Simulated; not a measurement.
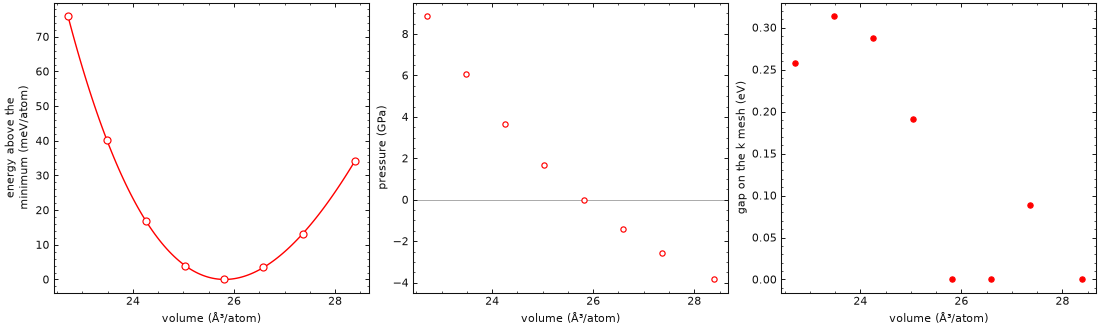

The figure shows the energy above the minimum, pressure and gap on the k mesh against volume for Ge, space group Cmcm (No. 63).

Cell as given: a = 6.990 Å, b = 6.990 Å, c = 4.064 Å, α = 90.00°, β = 90.00°, γ = 128.75°; 6 atoms.

How it was computed, with an electronic-structure code: third-order Birch-Murnaghan fit to density functional energies at scaled volumes of the given relaxed cell, shape and atoms relaxed at each volume; energies count from the fitted minimum; plane waves with PAW datasets, Γ-centred k mesh. Level: PBE, no spin polarisation.

wave cutoff 420 eV; k mesh 8×8×10; occupations Gaussian; smearing width 0.1 eV.

**What equilibrium volume and bulk modulus follow from the curve?**

A third-order Birch–Murnaghan fit gives V0 = 25.81 Å³/atom, B0 = 51 GPa and B′ = 4.8.

**How does the pressure vary with volume?**

It falls from 8.88 GPa at volume 22.712 Å³/atom to −3.85 GPa at 28.390 Å³/atom, and changes sign near 25.8 Å³/atom.

Caveats: a crossing between the sampled k points may be missed.

Wall time of the runs with 6 atoms in the input, where recorded: PBE cell relaxation, 28 s; PBE fixed-volume relaxation (7 runs), 51 to 55 s each. They ran on 4 threads of Arm Neoverse V2. The times give a sense of scale, and aren't a controlled comparison. The hosts were shared, so the times are rough. The program was a development build.
